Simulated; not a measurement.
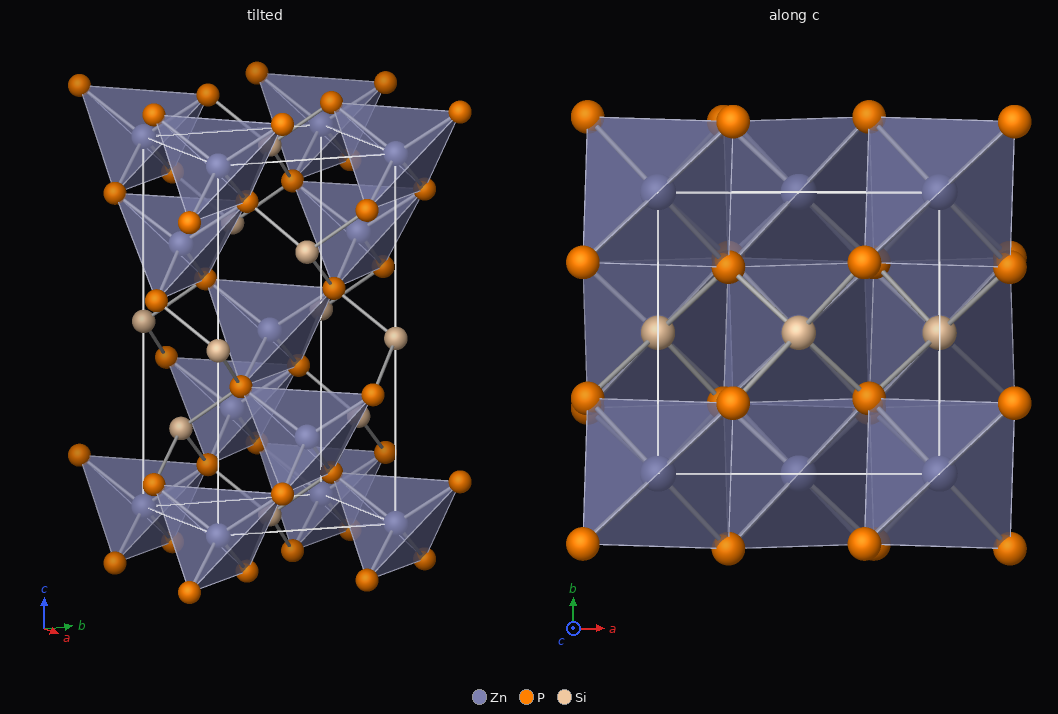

The image is a polyhedral drawing of a crystal, viewed slightly off an axis and along the c axis. The conventional unit cell is drawn as a box. A few atoms beyond the faces are included.

ZnSiP2, chalcopyrite, space group I-42d (No. 122), a = 5.377 Å, b = 5.377 Å, c = 10.468 Å, α = 90.00°, β = 90.00°, γ = 90.00°. Provenance: a structure type filled with these elements by a generator (whether the compound takes this form wasn't checked). Earlier steps of the study may have refined or changed the cell and positions. It was run through an electronic-structure code as a DFT input.

This one geometry was computed with an electronic-structure code (DFT, plane waves, PAW) at six levels of theory: dielectric-dependent PBE0 (fraction 1/eps_inf of PBE), r2SCAN, PBE0, PBE, LC-wPBE and HSE06. It was relaxed beforehand with r2SCAN.

### Which level gives the highest pressure at this volume, and what does that say about its equilibrium volume?

Highest: PBE (2.0 GPa), which points to the largest equilibrium volume. Lowest, with the smallest volume: LC-wPBE (-3.1 GPa). Levels within 0.5 GPa of each other can't be told apart.

### How does the band gap change with the level of theory?

PBE: a gap of 1.31 eV, direct; r2SCAN: a gap of 1.56 eV, direct; dielectric-dependent PBE0 (fraction 1/eps_inf of PBE): a gap of 1.81 eV, direct; HSE06: a gap of 1.99 eV, direct; PBE0: a gap of 2.65 eV, direct; LC-wPBE: a gap of 6.34 eV, direct.

### Collect the results in a table.

| level | cutoff (eV) | k-mesh of the run's cell | gap (eV) | pressure (GPa) |
| --- | --- | --- | --- | --- |
| dielectric-dependent PBE0 (fraction 1/eps_inf of PBE) | 420 | 4×4×4 | 1.81 | 1.4 |
| r2SCAN | 500 | 6×6×6 | 1.56 | 0.0 |
| PBE0 | 420 | 4×4×4 | 2.65 | 0.5 |
| PBE | 420 | 6×6×6 | 1.31 | 2.0 |
| LC-wPBE | 420 | 4×4×4 | 6.34 | -3.1 |
| HSE06 | 420 | 4×4×4 | 1.99 | 0.7 |

Gaps are taken on the k-mesh, the band path or extra points of each run.

Timing: 6 timed runs behind this (inputs of 8 atoms) took 11 s to 3.1 min of wall time each (median 98 s), on 4 threads of Arm Neoverse V1. Of these: PBE band structure, 11 s; r2SCAN single point, 12 s; LC-wPBE single point, 69 s; PBE0 single point, 2.1 min; HSE06 single point, 2.1 min. Launch command: `dft run input.yaml --threads 4 --pin off --max-ram 7372MiB --backend cpu --events-out ev --progress --plain --runs-dir out`. This isn't a like-for-like benchmark. The hosts were shared with other jobs. The program was a development build.
